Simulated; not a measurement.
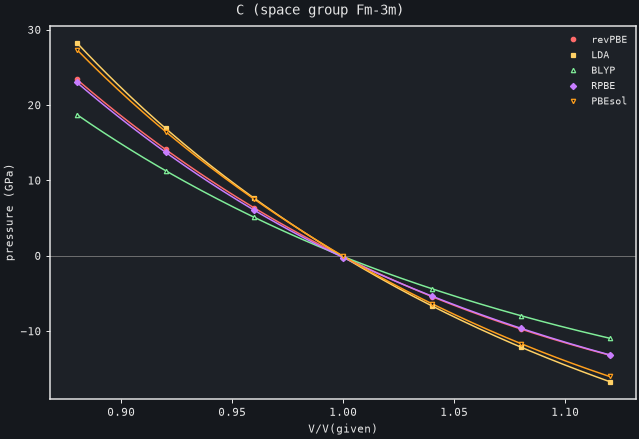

The figure shows the pressure against V/V(given), with one curve for each functional, for C (space group Fm-3m).

How it was computed, with an electronic-structure code: plane-wave DFT, scalar-relativistic PAW made under PBE with cores redone for the functional, no dispersion; the given relaxed cell is scaled uniformly, energy at zero smearing counts from the unscaled cell, pressure at the given Fermi-Dirac smearing is positive in compression. All runs: no spin polarisation.

```csv
setting,value
wave cutoff,420 eV
smearing width,0.1 eV
```

Settings that differ: revPBE: k mesh 20×20×20; LDA: k mesh 20×20×20; BLYP: k mesh 19×19×19; RPBE: k mesh 19×19×19; PBEsol: k mesh 20×20×20; V(given) differs: revPBE 7.44 Å³/atom, LDA 6.86 Å³/atom, BLYP 8.22 Å³/atom, RPBE 7.48 Å³/atom, PBEsol 7.00 Å³/atom.

Tabulate the plotted points.

revPBE:
```json
{"V/V(given)": "0.88", "pressure (GPa)": "23.39"}
{"V/V(given)": "0.92", "pressure (GPa)": "14.09"}
{"V/V(given)": "0.96", "pressure (GPa)": "6.32"}
{"V/V(given)": "1.00", "pressure (GPa)": "-0.13"}
{"V/V(given)": "1.04", "pressure (GPa)": "-5.44"}
{"V/V(given)": "1.08", "pressure (GPa)": "-9.74"}
{"V/V(given)": "1.12", "pressure (GPa)": "-13.21"}
```

LDA:
```json
{"V/V(given)": "0.88", "pressure (GPa)": "28.25"}
{"V/V(given)": "0.92", "pressure (GPa)": "16.88"}
{"V/V(given)": "0.96", "pressure (GPa)": "7.59"}
{"V/V(given)": "1.00", "pressure (GPa)": "-0.16"}
{"V/V(given)": "1.04", "pressure (GPa)": "-6.68"}
{"V/V(given)": "1.08", "pressure (GPa)": "-12.14"}
{"V/V(given)": "1.12", "pressure (GPa)": "-16.72"}
```

BLYP:
```json
{"V/V(given)": "0.88", "pressure (GPa)": "18.72"}
{"V/V(given)": "0.92", "pressure (GPa)": "11.27"}
{"V/V(given)": "0.96", "pressure (GPa)": "5.07"}
{"V/V(given)": "1.00", "pressure (GPa)": "-0.12"}
{"V/V(given)": "1.04", "pressure (GPa)": "-4.40"}
{"V/V(given)": "1.08", "pressure (GPa)": "-7.97"}
{"V/V(given)": "1.12", "pressure (GPa)": "-10.96"}
```

RPBE:
```json
{"V/V(given)": "0.88", "pressure (GPa)": "22.98"}
{"V/V(given)": "0.92", "pressure (GPa)": "13.71"}
{"V/V(given)": "0.96", "pressure (GPa)": "6.01"}
{"V/V(given)": "1.00", "pressure (GPa)": "-0.26"}
{"V/V(given)": "1.04", "pressure (GPa)": "-5.38"}
{"V/V(given)": "1.08", "pressure (GPa)": "-9.64"}
{"V/V(given)": "1.12", "pressure (GPa)": "-13.17"}
```

PBEsol:
```json
{"V/V(given)": "0.88", "pressure (GPa)": "27.34"}
{"V/V(given)": "0.92", "pressure (GPa)": "16.46"}
{"V/V(given)": "0.96", "pressure (GPa)": "7.47"}
{"V/V(given)": "1.00", "pressure (GPa)": "-0.08"}
{"V/V(given)": "1.04", "pressure (GPa)": "-6.39"}
{"V/V(given)": "1.08", "pressure (GPa)": "-11.67"}
{"V/V(given)": "1.12", "pressure (GPa)": "-16.04"}
```

Time and hardware: 35 timed runs behind this took 0.42 to 1.1 s of wall time each (median 0.57 s), on 2 threads of Arm Neoverse N1 or Arm Neoverse V2 (where recorded). Of these: PBEsol equation of state (7 runs), 0.46 to 0.65 s each; revPBE equation of state (7 runs), 0.47 to 0.65 s each; BLYP equation of state (7 runs), 0.54 to 0.74 s each; RPBE equation of state (7 runs), 0.42 to 0.89 s each. The times give a sense of scale, and aren't a controlled comparison. Some hosts were shared with other jobs. The program was a development build.
